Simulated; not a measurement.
# What a change does: single-point calculation on C

System: C (R-3m, 2 atoms in the cell).
Method of the first run: DFT, PBE, all-electron LAPW, scalar-relativistic, no spin polarisation.

The structure was built on a prototype by a generator; it need not be a known phase. Text and figures count atoms from 1; the logs count them from 0 in places.

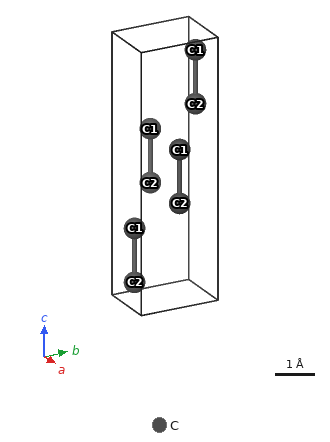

Fig. 1: The structure as given in the input (ball-and-stick view of the cell 3 times as large as that of the calculation, set on its symmetry axes, seen at an oblique angle; atoms are numbered from 1 in the order of the input).

**The input, the first run**
```yaml
crystal:
  lattice:
    - [0.0, 2.0103628793, 2.0103628793]
    - [2.0103628793, 0.0, 2.0103628793]
    - [2.0103628793, 2.0103628793, 0.0]
  atoms:
    - { symbol: C, position: [-0.1925, -0.1025, -0.1025] }
    - { symbol: C, position: [0.1925, 0.1025, 0.1025] }
kpoints:
  mp_grid: { grid: [13, 13, 13] }
scf:
  occupations: { method: fermi_dirac, width: 0.05 }
hamiltonian:
  xc: pbe
  pseudopotentials: { kind: all_electron, lapw: { basis_error: 0.001 } }
output:
  forces: true
  stress: true
  eigenvalues: true
  populations: true
```

Command:
```bash
dft run input.yaml --threads 1 --pin off --max-ram 2048MiB --backend cpu --events-out ev --progress --plain --runs-dir out
```

Hardware: 1 thread of Arm Neoverse V2, 24 GiB of memory available, shared host.

**Output, shortened to warnings, some set-up lines, iterations and results (the first run)**
```
Basis set: ecut = 521.2844245079691 eV, 459 PW (Γ), exchange–correlation at level 2
Symmetry: 12 space group operations
k-points: 231 of 2197
Initial density: superposition of atomic densities (chi_scale 0.1, normalization cell)
[...]
SCF iter   1: F=—  HF=-2071.075980 eV  |F-HF|=—  |Δ(HF+E_count)|=         —  Δρ=8.32e-2  dr2=7.45e-1  ethr=6.16e-3  ⟨swp⟩=2.0  Hψ=16441  notcnv=0
SCF iter   2: F=—  HF=-2070.867674 eV  |F-HF|=—  |Δ(HF+E_count)|=   2.08e-1  Δρ=3.55e-2  dr2=1.14e-1  ethr=6.16e-3  ⟨swp⟩=2.2  Hψ=6062  notcnv=0
SCF iter   3: F=—  HF=-2070.848285 eV  |F-HF|=—  |Δ(HF+E_count)|=   1.94e-2  Δρ=4.14e-3  dr2=1.11e-3  ethr=9.19e-6  ⟨swp⟩=2.1  Hψ=10986  notcnv=0
SCF iter   4: F=—  HF=-2070.848673 eV  |F-HF|=—  |Δ(HF+E_count)|=         —  Δρ=2.89e-4  dr2=6.93e-6  ethr=9.19e-6  ⟨swp⟩=2.0  Hψ=5093  notcnv=0
SCF iter   5: F=—  HF=-2070.848679 eV  |F-HF|=—  |Δ(HF+E_count)|=   5.80e-6  Δρ=5.96e-5  dr2=4.71e-7  ethr=5.77e-8  ⟨swp⟩=3.0  Hψ=5775  notcnv=0
SCF iter   6: F=-2070.848679 eV  HF=-2070.848679 eV  |F-HF|=1.41e-8  |Δ(HF+E_count)|=   1.07e-7  Δρ=1.19e-5  dr2=8.72e-9  ethr=3.92e-9  ⟨swp⟩=3.0  Hψ=5787  notcnv=0
SCF 1 converged in 6 iterations: F = -2070.848679 eV  dr2 = 8.72e-9
SCF converged after 6 iterations
Free energy (F): -2070.848679 eV
Harris-Foulkes:  -2070.848679 eV  (|F-HF|=1.41e-8)
Internal energy: -2070.847729 eV  (E = F + TS)
E sigma→0 (E₀):  -2070.848204 eV
Entropy (-TS):   -0.000949 eV (-0.475 meV/atom)
Fermi energy:    9.570413 eV
--- Per-component energies (eV) ---
  E_band       = -1030.534393
  E_kinetic    = 2046.128883
  E_xc         = -288.629673
  E_electrostatic = -3828.346939  (all electrons and nuclei)
  E_smearing   = -0.000949  (= −TS)
  E_closure    = 0.000000  (closes the sum)
  E_atoms      = -2055.265647  (free atoms, spherical and without spin; not in F)
  Σ components = -2070.848679   (vs F -2070.848679, Δ=0.00e0)
  Basis errors (estimates in eV, not in F): energy 6.2e-4 per atom: plane waves 5.8e-4 (3.7e-4 summed), levels above the bands 8.6e-108, relativity 1.3e-8, radial functions 4.7e-5, core shells 0.0e0; eigenvalues (radial functions only) 1.0e-6; not estimated: angular momenta, meshes, grids; target …
--- Forces (eV/Å), atoms counted from 1 ---
  atom   1  C     -4.00387830     4.00387830     4.00387830
  atom   2  C      4.00387830    -4.00387830    -4.00387830
  max |Σ_I F_I| component: 8.88e-16 eV/Å
--- Stress (GPa, compression-positive) ---
      -57.697422       8.660883       8.660883
        8.660883     -57.697422      -8.660883
        8.660883      -8.660883     -57.697422
  P = ⅓ Tr σ = -57.6974 GPa (-576.974 kbar)
--- Löwdin populations: 2 sites ---
  site symbol       q [e]
     0      C      5.9793
     1      C      5.9793
  spilling = 0.003457 (of n_electrons = 12.000000)
```

For the second run the input was changed thus:
```diff
+  n_extra_bands: 16
+accuracy: low
```

How does the second run compare with the first run?

The energy doesn't change within 0.01 meV per atom. The SCF takes 5 iterations against 6. On the same kind of shared host the second run took about 1.5 times as long.

**Output, shortened to warnings, some set-up lines, iterations and results (the second run)**
```
Basis set: ecut = 521.2844245079691 eV, 459 PW (Γ), exchange–correlation at level 2
Symmetry: 12 space group operations
k-points: 231 of 2197
Initial density: superposition of atomic densities (chi_scale 0.1, normalization cell)
[...]
SCF iter   1: F=—  HF=-2071.076113 eV  |F-HF|=—  |Δ(HF+E_count)|=         —  Δρ=8.33e-2  dr2=7.46e-1  ethr=6.21e-3  ⟨swp⟩=2.0  Hψ=33424  notcnv=0
SCF iter   2: F=—  HF=-2070.867711 eV  |F-HF|=—  |Δ(HF+E_count)|=   2.08e-1  Δρ=3.54e-2  dr2=1.14e-1  ethr=6.21e-3  ⟨swp⟩=2.0  Hψ=13179  notcnv=0
SCF iter   3: F=—  HF=-2070.848257 eV  |F-HF|=—  |Δ(HF+E_count)|=   1.95e-2  Δρ=4.25e-3  dr2=1.13e-3  ethr=9.49e-6  ⟨swp⟩=2.0  Hψ=21329  notcnv=0
SCF iter   4: F=—  HF=-2070.848670 eV  |F-HF|=—  |Δ(HF+E_count)|=         —  Δρ=2.77e-4  dr2=4.82e-6  ethr=9.43e-6  ⟨swp⟩=2.0  Hψ=9503  notcnv=0
SCF iter   5: F=-2070.848679 eV  HF=-2070.848679 eV  |F-HF|=1.24e-7  |Δ(HF+E_count)|=   8.34e-6  Δρ=3.19e-5  dr2=7.06e-8  ethr=4.02e-8  ⟨swp⟩=3.0  Hψ=10032  notcnv=0
SCF 1 converged in 5 iterations: F = -2070.848679 eV  dr2 = 7.06e-8
SCF converged after 5 iterations
Free energy (F): -2070.848679 eV
Harris-Foulkes:  -2070.848679 eV  (|F-HF|=1.24e-7)
Internal energy: -2070.847729 eV  (E = F + TS)
E sigma→0 (E₀):  -2070.848204 eV
Entropy (-TS):   -0.000950 eV (-0.475 meV/atom)
Fermi energy:    9.570274 eV
--- Per-component energies (eV) ---
  E_band       = -1030.535292
  E_kinetic    = 2046.129302
  E_xc         = -288.629658
  E_electrostatic = -3828.347373  (all electrons and nuclei)
  E_smearing   = -0.000950  (= −TS)
  E_closure    = 0.000000  (closes the sum)
  E_atoms      = -2055.265647  (free atoms, spherical and without spin; not in F)
  Σ components = -2070.848679   (vs F -2070.848679, Δ=0.00e0)
  Basis errors (estimates in eV, not in F): energy 6.2e-4 per atom: plane waves 5.8e-4 (3.7e-4 summed), levels above the bands 0.0e0, relativity 1.3e-8, radial functions 4.7e-5, core shells 0.0e0; eigenvalues (radial functions only) 4.3e-5; not estimated: angular momenta, meshes, grids; target …
--- Forces (eV/Å), atoms counted from 1 ---
  atom   1  C     -4.00361014     4.00361014     4.00361014
  atom   2  C      4.00361014    -4.00361014    -4.00361014
  max |Σ_I F_I| component: 0.00e0 eV/Å
--- Stress (GPa, compression-positive) ---
      -57.697576       8.662950       8.662950
        8.662950     -57.697576      -8.662950
        8.662950      -8.662950     -57.697576
  P = ⅓ Tr σ = -57.6976 GPa (-576.976 kbar)
--- Löwdin populations: 2 sites ---
  site symbol       q [e]
     0      C      5.9793
     1      C      5.9793
  spilling = 0.003457 (of n_electrons = 12.000000)
```

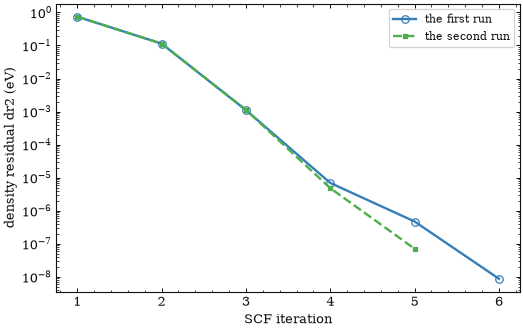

Fig. 2: Convergence of the two runs: density residual dr2 against the SCF iteration. The first run takes 6 iterations in all, and the second run takes 5.

**The two runs side by side**

| quantity | the first run | the second run |
| --- | --- | --- |
| outcome | converged | converged |
| free energy per atom (eV) | −1035.4243 | −1035.4243 |
| energy per atom, smearing taken to zero (eV) | −1035.4241 | −1035.4241 |
| pressure (GPa) | −57.70 | −57.70 |
| largest force (eV/Å) | 6.935 | 6.934 |
| SCF iterations | 6 | 5 |
| irreducible k-points | 231 | 231 |
| plane waves at Γ | 459 | 459 |
| wall time (shared host) | 15 s | 24 s |

For the first run: The cell is under a tension of 58 GPa at this level, so it is not at its volume of zero pressure. For the second run: These settings are looser than, or depart from, a standard set-up, so the numbers are not reference values for this system. The input asks for low accuracy.
